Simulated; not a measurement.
WSe$_{2}$ (P-3m1, No. 164): coordinates from a relaxation with DFT PBEsol, scalar-relativistic, plane waves, PAW; the starting structure was generated, so it need not be a known form of this composition.

```cif
data_structure
_symmetry_space_group_name_H-M 'P-3m1'
_symmetry_Int_Tables_number 164
_cell_length_a 3.2389
_cell_length_b 3.2389
_cell_length_c 6.7896
_cell_angle_alpha 90.000
_cell_angle_beta 90.000
_cell_angle_gamma 120.000
_cell_volume 61.68
loop_
_atom_site_label
_atom_site_type_symbol
_atom_site_symmetry_multiplicity
_atom_site_Wyckoff_symbol
_atom_site_fract_x
_atom_site_fract_y
_atom_site_fract_z
_atom_site_occupancy
W1 W 1 a 0.00000 0.00000 0.00000 1
Se1 Se 2 d 0.33333 0.66667 0.25343 1
```

Q: What will a Z-contrast image along [100] show? Simulation: incoherent imaging, intensity Z^1.7 per atom, probe width 1.16 Å, thin sample. The probe carries 15 % of its weight in a tail 2.5 times as wide. The display is stretched by a gamma of 0.8; percentages refer to the linear signal. Shot noise was added.

A: The columns repeat on an oblique net of 2.80 × 6.79 Å with an angle of 90° (plane group p2). The brightest columns hold 1 W per repeat; in falling brightness follow 1 Se (about 25 %). Brightness is counted from the darkest point of the image. The closest visible columns (W and Se) are 1.96 Å apart in projection. Along the beam the structure repeats every 3.24 Å (by the cell; the image doesn't show it).

```json
{"column": "W", "atoms along the beam per repeat": "1 W", "peak brightness": "100 %"}
{"column": "Se", "atoms along the beam per repeat": "1 Se", "peak brightness": "25 %"}
```

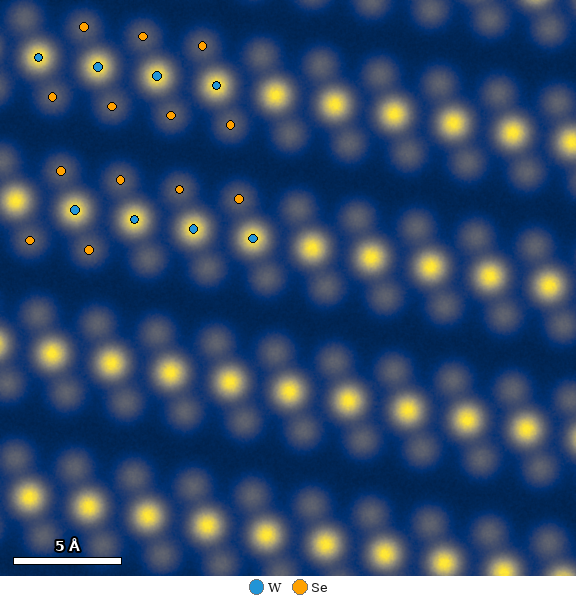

The simulated image, with the columns of the model marked in one corner.

The PBEsol cell relaxation behind this (3 atoms in its input) needed 1.7 min of wall time on 4 threads (processor not recorded). The program was a development build.
